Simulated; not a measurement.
**Run report: TaW, density-of-states calculation (part 2 of 2)**

TaW (16 atoms in the cell); DFT PBE, scalar-relativistic, plane waves, PAW, no spin polarisation; cutoff 420 eV, 5×5×5 k-mesh, Gaussian smearing of 0.1 eV. The structure was built on a prototype by a generator; it need not be a known phase. It belongs to a series of runs on one base structure; here: elements placed on the bcc lattice at random, relaxed.

Geometry of the input (Å; fractional positions):
```
6.4832  -0.0052  0.0005
-0.0052  6.5032  -0.0052
0.0005  -0.0052  6.4841
Ta 0.0020  0.9971  0.9971
Ta 0.4955  0.9959  0.9970
Ta 0.2495  0.2535  0.2508
Ta 0.4958  0.9972  0.5034
Ta 0.7495  0.2534  0.2508
Ta 0.0032  0.5049  0.5047
Ta 0.7493  0.7472  0.2506
Ta 0.7494  0.2536  0.7510
W  0.0028  0.5032  0.9983
W  0.0013  0.9988  0.5028
W  0.4969  0.5020  0.9984
W  0.2491  0.7473  0.2508
W  0.2493  0.2535  0.7507
W  0.4969  0.5032  0.5042
W  0.2493  0.7472  0.7507
W  0.7492  0.7473  0.7506
```

What the program printed, continued
```
  k-point 2: bands = ["-53.3815", "-53.3506", "-53.3302", "-53.3159", "-53.3147", "-53.2972", "-53.2891", "-53.2487", "-47.0495", "-47.0191", "-47.0057", "-46.9947", "-46.9821", "-46.9766", "-46.9424", "-46.9132", "-17.9841", "-17.9438", "-17.8914", "-17.8665", "-17.8325", "-17.8221", "-17.7639", "-17.7405", "-17.7105", "-17.6745", "-17.6300", "-17.6068", "-17.5572", "-17.5241", "-17.4657", "-17.4470", "-17.4285", "-17.3932", "-17.3418", "-17.3325", "-17.3208", "-17.3131", "-17.2882", "-17.2816", "-14.0074", "-13.9566", "-13.8946", "-13.8782", "-13.8249", "-13.8219", "-13.7448", "-13.7168", "-13.6977", "-13.6145", "-13.5348", "-13.4948", "-13.4922", "-13.4762", "-13.4246", "-13.3813", "-13.3655", "-13.3339", "-13.3203", "-13.2902", "-13.2615", "-13.2163", "-13.1948", "-13.1721", "12.4911", "13.5077", "15.3627", "15.3928", "15.4219", "15.4690", "15.7042", "15.7571", "15.7883", "15.8135", "15.9403", "15.9569", "16.0601", "16.1878", "16.6480", "16.6947", "16.8761", "16.9054", "17.6360", "17.6564", "17.7192", "17.7431", "18.2333", "18.2870", "18.3881", "18.4581", "18.5422", "18.6258", "18.7035", "18.8203", "19.0174", "19.1034", "19.2362", "19.2906", "19.3982", "19.4758", "19.4968", "19.5944", "19.6333", "19.7400", "19.9252", "19.9867", "20.1031", "20.1757", "20.3861", "20.4225", "20.4743", "20.8529", "21.1313", "21.7030", "21.7564", "21.7800"]
  k-point 62: bands = ["-53.3805", "-53.3507", "-53.3318", "-53.3211", "-53.3069", "-53.2992", "-53.2888", "-53.2487", "-47.0465", "-47.0200", "-47.0082", "-46.9986", "-46.9828", "-46.9719", "-46.9413", "-46.9140", "-17.9657", "-17.9206", "-17.8917", "-17.8512", "-17.8297", "-17.8171", "-17.7763", "-17.7601", "-17.7271", "-17.6865", "-17.6291", "-17.6037", "-17.5676", "-17.5344", "-17.4627", "-17.4309", "-17.4065", "-17.3841", "-17.3511", "-17.3413", "-17.3314", "-17.3173", "-17.2899", "-17.2796", "-13.9771", "-13.9402", "-13.8949", "-13.8679", "-13.8266", "-13.8211", "-13.7599", "-13.7357", "-13.7109", "-13.6422", "-13.5505", "-13.5185", "-13.4982", "-13.4825", "-13.4182", "-13.3640", "-13.3570", "-13.3312", "-13.3064", "-13.2779", "-13.2704", "-13.2226", "-13.1831", "-13.1729", "12.8787", "13.8136", "15.0105", "15.1223", "15.2260", "15.2652", "15.9347", "16.0495", "16.0740", "16.1841", "16.2692", "16.4276", "16.5605", "16.5838", "16.7874", "16.8852", "16.8979", "16.9392", "17.7289", "17.7988", "17.8247", "17.9011", "18.0035", "18.0566", "18.1007", "18.2772", "18.3417", "18.4747", "18.5933", "18.6316", "18.6939", "18.9828", "19.0346", "19.0998", "19.1449", "19.2181", "19.2703", "19.2978", "19.3395", "19.3875", "19.4545", "19.4712", "19.5687", "19.6190", "19.6853", "19.7738", "20.6664", "21.4507", "21.5701", "21.7088", "21.8077", "21.8612"]
--- Löwdin populations: 16 sites ---
  site symbol       q [e]
     0     Ta     12.9438
     1     Ta     12.9209
     2     Ta     12.9432
     3     Ta     12.9438
     4     Ta     12.9201
     5     Ta     12.9476
     6     Ta     12.9432
     7     Ta     12.9431
     8      W     13.8469
     9      W     13.8419
    10      W     13.8759
    11      W     13.8464
    12      W     13.8458
    13      W     13.8470
    14      W     13.8856
    15      W     13.8464
  spilling = 0.007677 (of n_electrons = 216.000000)
```

File populations.tsv
```
# site	symbol	l	j	q
# orbitals = lowdin
# n_electrons = 216.000000
# spilling = 0.007677
0	Ta	0_5S	-	1.952165
0	Ta	0_6S	-	0.881873
0	Ta	1_5P	-	5.980312
0	Ta	2_5D	-	4.129415
1	Ta	0_5S	-	1.951431
1	Ta	0_6S	-	0.864414
1	Ta	1_5P	-	5.981604
1	Ta	2_5D	-	4.123458
2	Ta	0_5S	-	1.952062
2	Ta	0_6S	-	0.880418
2	Ta	1_5P	-	5.980169
2	Ta	2_5D	-	4.130502
3	Ta	0_5S	-	1.952163
3	Ta	0_6S	-	0.881859
3	Ta	1_5P	-	5.980310
3	Ta	2_5D	-	4.129445
4	Ta	0_5S	-	1.952998
4	Ta	0_6S	-	0.877873
4	Ta	1_5P	-	5.982881
4	Ta	2_5D	-	4.106366
5	Ta	0_5S	-	1.950307
5	Ta	0_6S	-	0.866756
5	Ta	1_5P	-	5.978402
5	Ta	2_5D	-	4.152173
6	Ta	0_5S	-	1.952047
6	Ta	0_6S	-	0.880315
6	Ta	1_5P	-	5.980141
6	Ta	2_5D	-	4.130703
7	Ta	0_5S	-	1.952067
7	Ta	0_6S	-	0.880424
7	Ta	1_5P	-	5.980173
7	Ta	2_5D	-	4.130453
8	W	0_5S	-	1.959644
8	W	0_6S	-	0.863635
8	W	1_5P	-	5.985561
8	W	2_5D	-	5.038100
9	W	0_5S	-	1.961165
9	W	0_6S	-	0.875278
9	W	1_5P	-	5.986783
9	W	2_5D	-	5.018689
10	W	0_5S	-	1.960252
10	W	0_6S	-	0.877428
10	W	1_5P	-	5.984363
10	W	2_5D	-	5.053898
11	W	0_5S	-	1.959508
11	W	0_6S	-	0.862491
11	W	1_5P	-	5.985313
11	W	2_5D	-	5.039083
12	W	0_5S	-	1.959585
12	W	0_6S	-	0.862636
12	W	1_5P	-	5.985399
12	W	2_5D	-	5.038219
13	W	0_5S	-	1.959640
13	W	0_6S	-	0.863629
13	W	1_5P	-	5.985558
13	W	2_5D	-	5.038123
14	W	0_5S	-	1.958338
14	W	0_6S	-	0.863861
14	W	1_5P	-	5.982392
14	W	2_5D	-	5.081049
15	W	0_5S	-	1.959512
15	W	0_6S	-	0.862496
15	W	1_5P	-	5.985315
15	W	2_5D	-	5.039063
```

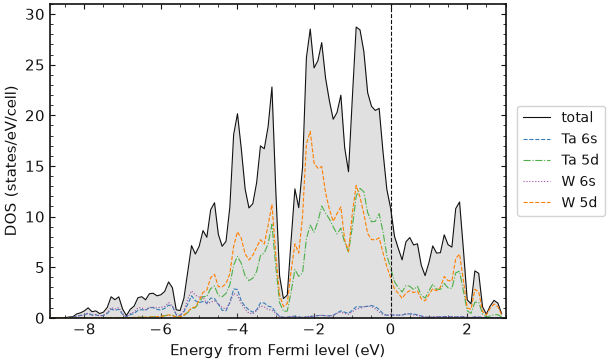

**Figure 1.** Density of states (projected on Löwdin-orthogonalised atomic shells), with energies from the Fermi level. There are states at the Fermi level: a metal at this level of theory.

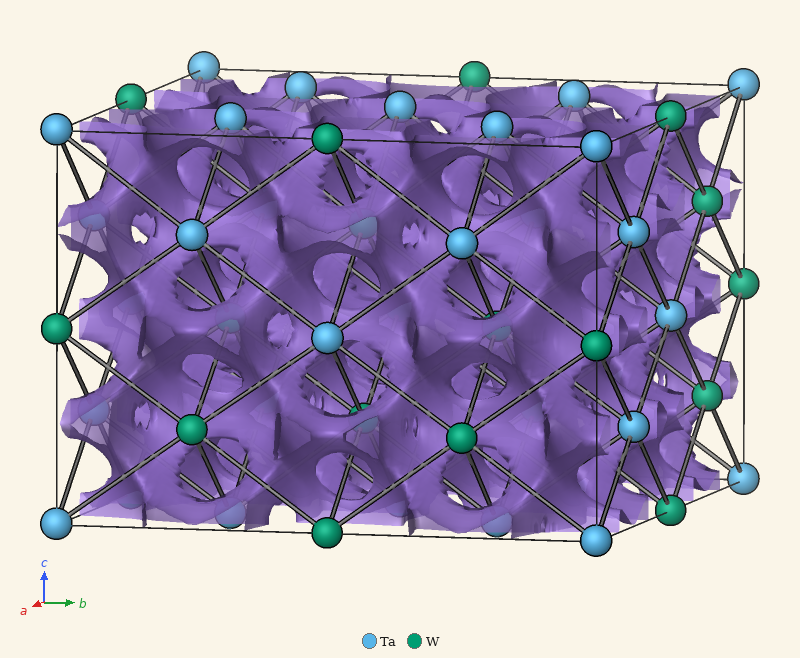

**Figure 2.** Isosurface of the electron localisation function at 0.4 (purple), seen slightly off an axis. Only the valence region is drawn (cores and ρ < 0.01 e/Å³ removed). Sticks mark near contacts. The outline is the cell set on symmetry axes. The ELF exceeds this value in one network that runs through the whole crystal, counted in one cell of 32 atoms. Profiles from the grid: Ta–W (2.75 Å): the ELF is about 0.35 at the midpoint (no shared electron pair). W–W (2.77 Å): the ELF is about 0.40 at the midpoint; no localised pair between them. In a PAW calculation such maps are meaningful between the atoms, not at the nuclei.

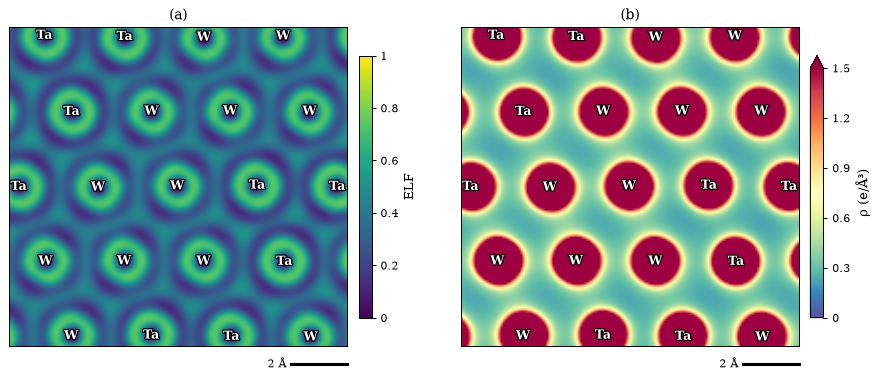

**Figure 3.** (a) electron localisation function; (b) valence pseudo-density on the (111) plane of the conventional cell. The section cuts through Ta and W sites. W–W (2.77 Å): ρ at the midpoint is about 0.41 e/Å³; the ELF is about 0.40 at the midpoint; no localised pair between them. Ta–Ta (2.83 Å): ρ at the midpoint is about 0.31 e/Å³; the ELF is about 0.30 at the midpoint (no localised pair between them). Ta–W (2.81 Å): the density is about 0.35 e/Å³ at the midpoint; the ELF is about 0.35 at the midpoint (no shared electron pair). W–W (2.80 Å): ρ at the midpoint is about 0.39 e/Å³; the ELF is about 0.40 at the midpoint; no localised pair between them. Ta–W (2.81 Å): ρ is about 0.35 e/Å³ halfway; the ELF is about 0.35 at the midpoint; no localised pair between them. Away from the nuclei the density in this plane falls to 0.23 e/Å³ at its lowest. The strong features right at Ta and W lie inside the PAW spheres (semicore, d or f shells) and say nothing about bonding.

Key numbers

```tsv
quantity	value
outcome	converged
space group (tolerance 0.01 Å)	Cm (8)
electrons treated	216
free energy	−162537.8143 eV
Fermi energy	19.978 eV
gap on the k-point mesh	none (metallic)
pressure	−0.96 GPa
largest force (length of the vector)	0.046 eV/Å
wall time	1.7 min (CPU time 6.7 min)
peak memory	1.9 GiB
```

Remarks

Spin–orbit coupling is left out, which matters for Ta and W.

Hardware used: 4 threads of Arm Neoverse V2. The host was shared, and the program was a development build.
